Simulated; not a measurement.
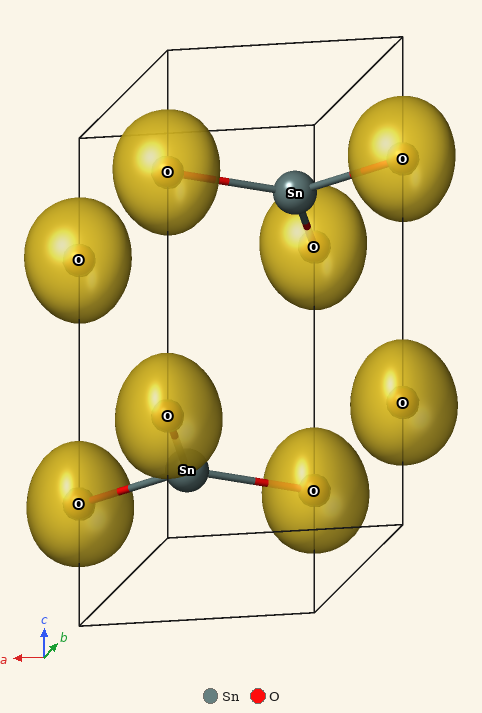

The picture shows: SnO. Isosurface of the ELF at 0.6 (yellow), seen at an oblique angle. Core shells and regions of very low density are left out. Sticks mark near contacts.

Space group P6₃/mmc; a structure generated by program, which may or may not match a known phase.

Method: DFT PBE, scalar-relativistic, plane waves, PAW.

Input

```
crystal:
  lattice:
    - [3.8995607219, 0.0, 0.0]
    - [-1.9497803609, 3.3771186487, 0.0]
    - [0.0, 0.0, 8.7318558755]
  atoms:
    - { symbol: Sn, position: [0.3333333333, 0.6666666667, 0.75] }
    - { symbol: Sn, position: [0.6666666667, 0.3333333333, 0.25] }
    - { symbol: O, position: [0.0, 0.0, 0.25] }
    - { symbol: O, position: [0.0, 0.0, 0.75] }
basis:
  ecutwfc: 420
kpoints:
  mp_grid: { grid: [12, 12, 4] }
  band_path:
    path:
      - [[0.0, 0.0, 0.0], [0.5, 0.0, 0.0], [0.33333333, 0.33333333, 0.0], [0.0, 0.0, 0.0], [0.0, 0.0, 0.5], [0.5, 0.0, 0.5], [0.33333333, 0.33333333, 0.5], [0.0, 0.0, 0.5]]
      - [[0.5, 0.0, 0.5], [0.5, 0.0, 0.0]]
      - [[0.33333333, 0.33333333, 0.5], [0.33333333, 0.33333333, 0.0]]
    npoints: 14
hamiltonian:
  xc: pbe
scf:
  occupations: { method: gaussian, width: 0.01 }
  n_extra_bands: 10
output:
  forces: true
  stress: true
  eigenvalues: true
  populations: true
  dos: { projected: true, de: 0.02, nscf_kmesh: { grid: [15, 15, 5] } }
  bader: true
  write_density: true
  write_potential: true
  elf: true
  volumetric_format: npy
```

Run with:

```sh
dft run input.yaml --threads 1 --pin off --max-ram 2048MiB --backend cpu --events-out ev --progress --plain --runs-dir out
```

Below, planes, directions and counts refer to the conventional cell (a = 3.90 Å, b = 3.90 Å, c = 8.73 Å, α = 90.00°, β = 90.00°, γ = 120.00°).

Q: Where are the electrons localised?

A: The surface consists of two regions wrapped around O (the valence shell of each), counted in one cell of 4 atoms. Regions shared between cells count once.

Values along some short contacts:
Sn–O (2.25 Å): the ELF peaks at about 0.80 in the valence shell of O, 0.6 Å from its nucleus, and drops to about 0.20 between the two atoms; no shared electron pair shows on this line.

Q: What Bader charges does the calculation give?

A: Electrons move from Sn towards O. Bader charges: Sn +1.24 and O −1.24 e.

The PBE single point behind this (4 atoms in its input) took 49 s on one thread of Intel Xeon Platinum 8488C (Sapphire Rapids), with a peak memory of 0.57 GiB. The host was shared, and the program was a development build.
